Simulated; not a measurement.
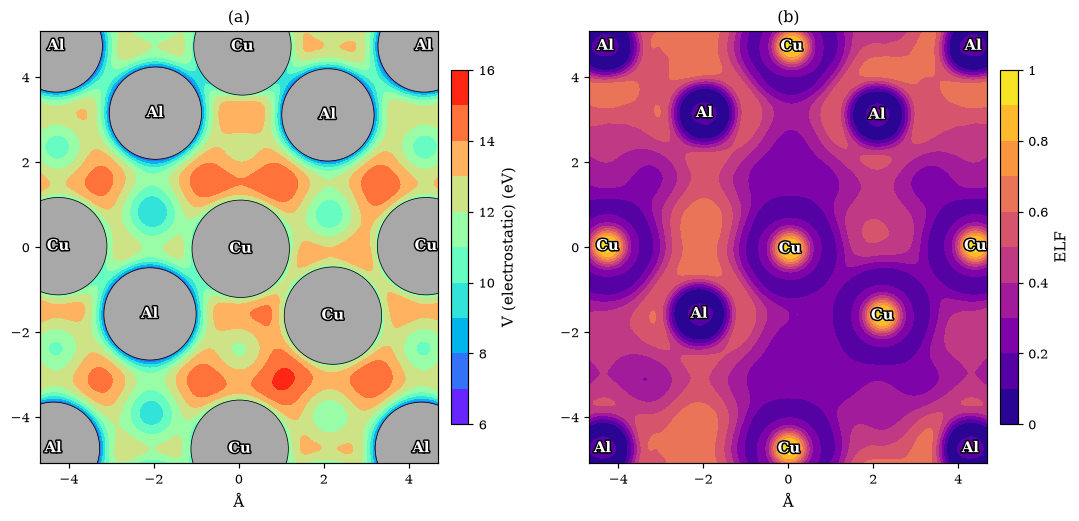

Figure 1: AlCu. (a) electrostatic potential (local pseudopotential plus Hartree) felt by an electron; (b) ELF on the (110) plane of the calculation cell. Grey discs cover the atomic cores in the potential map.

Space group P1; a generated structure, not necessarily the stable one; computed without spin polarisation.

The calculation used DFT PBE, scalar-relativistic, plane waves, PAW.

Q: Describe what can be read from this map.

A:
- Atoms in the plane: Al and Cu.
- Al–Cu (2.63 Å): the ELF is about 0.40 at the midpoint.
- Al–Cu (2.68 Å): the ELF is about 0.40 at the midpoint.
- Cu–Cu (2.68 Å): the ELF is about 0.25 at the midpoint: no localised pair shows between them.
- The features right at Cu lie inside the PAW spheres, where the map follows smoothed inner orbitals and isn't to be read closely.
- Outside the cores the potential energy rises away from the atoms and is highest about 1.8 Å from the nearest atoms; its zero is arbitrary.

Q: Metal or insulator at this level of theory?

A: It has no gap at the Fermi level at this level of theory.

Run time: the PBE single point behind this (16 atoms in its input) took 2.6 min (wall time) on 4 threads of Intel Xeon at 2.5 GHz (Skylake/Cascade Lake), with a peak memory of 1.8 GiB. The host was shared, so the time is rough. The program was a development build.
